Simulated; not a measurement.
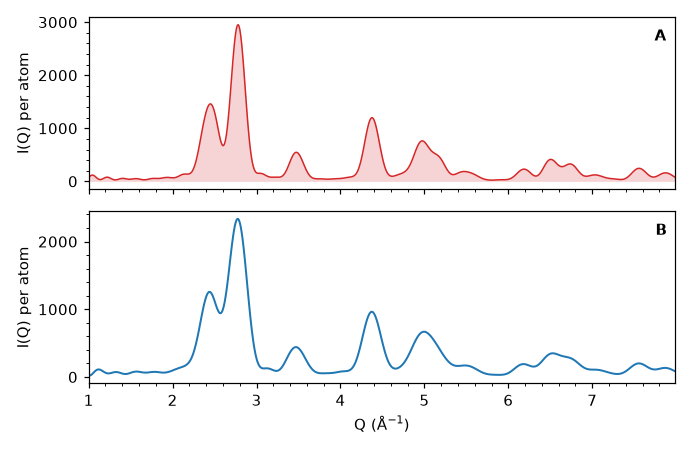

X-ray scattering of spheres cut from the crystal structure of Ga (P6_3/mmc, a = 2.890 Å, b = 2.890 Å, c = 5.215 Å, α = 90.00°, β = 90.00°, γ = 120.00°), calculated atom by atom with the Debye equation (B = 0.5 Å², no relaxation of the surface). It is based on the geometry relaxed at fixed volume with the program, DFT HSE06, scalar-relativistic, plane waves, PAW; the starting structure was generated, so it need not be a known form of this composition.

### The spheres are 28 and 36 Å across. Which curve is which?

curve A: 36 Å (1285 atoms); curve B: 28 Å (605 atoms). Peak widths go roughly as 2π/D, so the largest sphere has the sharpest peaks.

### Index the main peaks of the largest sphere.

Q ≈ 2.45 Å⁻¹: 002 + 100; Q ≈ 2.78 Å⁻¹: 101; Q ≈ 3.47 Å⁻¹: 102; Q ≈ 4.38 Å⁻¹: 110 + 103; Q ≈ 4.97 Å⁻¹: 112; Q ≈ 6.19 Å⁻¹: 203.

The HSE06 fixed-volume relaxation behind this (2 atoms in its input) took 1.9 min (wall time) on 4 threads (processor not recorded). The program was a development build.
